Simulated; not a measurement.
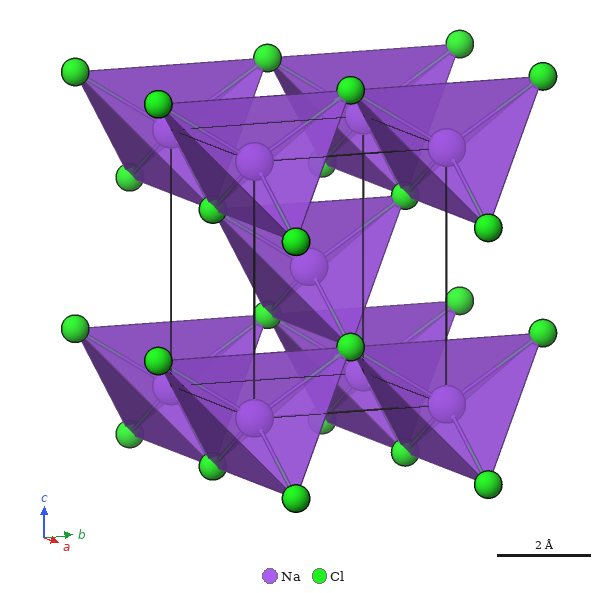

The image is a polyhedral drawing of a crystal, viewed slightly off an axis. The frame is the conventional unit cell; atoms at its boundary are shown with their periodic copies. A few atoms beyond the faces are included.

NaCl, space group I-4m2 (No. 119), a = 4.545 Å, b = 4.545 Å, c = 5.651 Å, α = 90.00°, β = 90.00°, γ = 90.00°. The initial geometry was a structure type filled with these elements by a generator (whether the compound takes this form wasn't checked). The cell was then strained or its atoms displaced on purpose. An electronic-structure calculation with the program was run on it.

This one geometry was computed with an electronic-structure code (DFT, plane waves, PAW) at three levels of theory: r2SCAN, HSE06 and PBE. It was relaxed with r2SCAN and then strained.

### How does the band gap change with the level of theory?

PBE: a gap of 4.87 eV, direct; r2SCAN: a gap of 5.48 eV, direct; HSE06: a gap of 6.17 eV, direct.

### Collect the results in a table.

| level | cutoff (eV) | k-mesh of the run's cell | gap (eV) | pressure (GPa) |
| --- | --- | --- | --- | --- |
| r2SCAN | 500 | 8×8×8 | 5.48 | 0.0 |
| HSE06 | 420 | 6×6×6 | 6.17 | 0.3 |
| PBE | 420 | 8×8×8 | 4.87 | 0.7 |

Gaps are taken on the k-mesh, the band path or extra points of each run.

Wall times with 2 atoms in the input: PBE single point, 4.1 s; r2SCAN single point, 8.6 s; HSE06 single point, 1.7 min. They ran on 4 threads (processor not recorded). Launch command: `dft run input.yaml --threads 4 --pin off --max-ram 3686MiB --backend cpu --events-out ev --progress --plain --runs-dir out`. Each time covers all that its run computed. The program was a development build.
